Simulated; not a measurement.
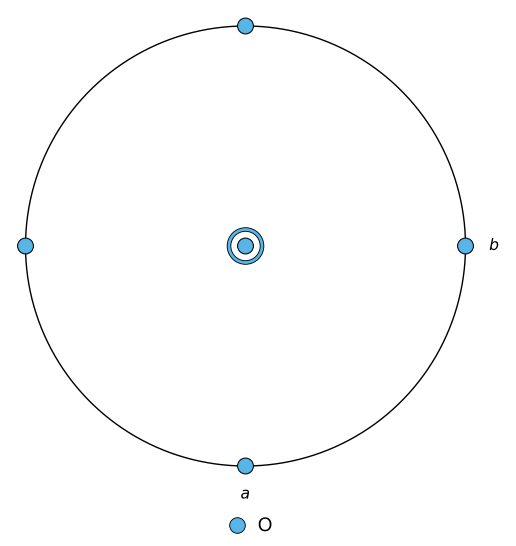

Directions from one protactinium atom at (1/2, 1/2, 1/2) to its bonded neighbours, in stereographic projection down c (filled: above the plane of the page or in it, open: below). Crystal: BaPaO₃, the input geometry of an electronic-structure calculation (not necessarily at equilibrium); the starting structure was generated, so it need not be a known form of this composition. The drawing is computed from the coordinates (standard cell, symmetry found to 0.002 Å).

Neighbours are counted up to 3.03 Å for O; other elements are left out.

```cif
data_structure
_symmetry_space_group_name_H-M 'P 1'
_symmetry_Int_Tables_number 1
_cell_length_a 4.7340
_cell_length_b 4.7340
_cell_length_c 4.7340
_cell_angle_alpha 90.000
_cell_angle_beta 90.000
_cell_angle_gamma 90.000
_cell_volume 106.09
loop_
_atom_site_label
_atom_site_type_symbol
_atom_site_fract_x
_atom_site_fract_y
_atom_site_fract_z
_atom_site_occupancy
Ba1 Ba 0.00000 0.00000 0.00000 1
Pa1 Pa 0.50000 0.50000 0.50000 1
O1 O 0.00000 0.50000 0.50000 1
O2 O 0.50000 0.50000 0.00000 1
O3 O 0.50000 0.00000 0.50000 1
```

Q: How many neighbours are there, and at what angles?

A: 6: 6 O at 2.37 Å. Angles between bonds: 90° (12×), 180° (3×).

Q: What is the site's symmetry in the crystal?

A: Point group m-3m (Oh), order 48: three fourfold axes, four threefold axes, six twofold axes, nine mirror planes, an inversion centre. In No. 221, Pm-3m this is Wyckoff position 1b.

The PBE single point behind this (5 atoms in its input) needed 12 s (wall time) on 4 threads (processor not recorded). The program was a development build.
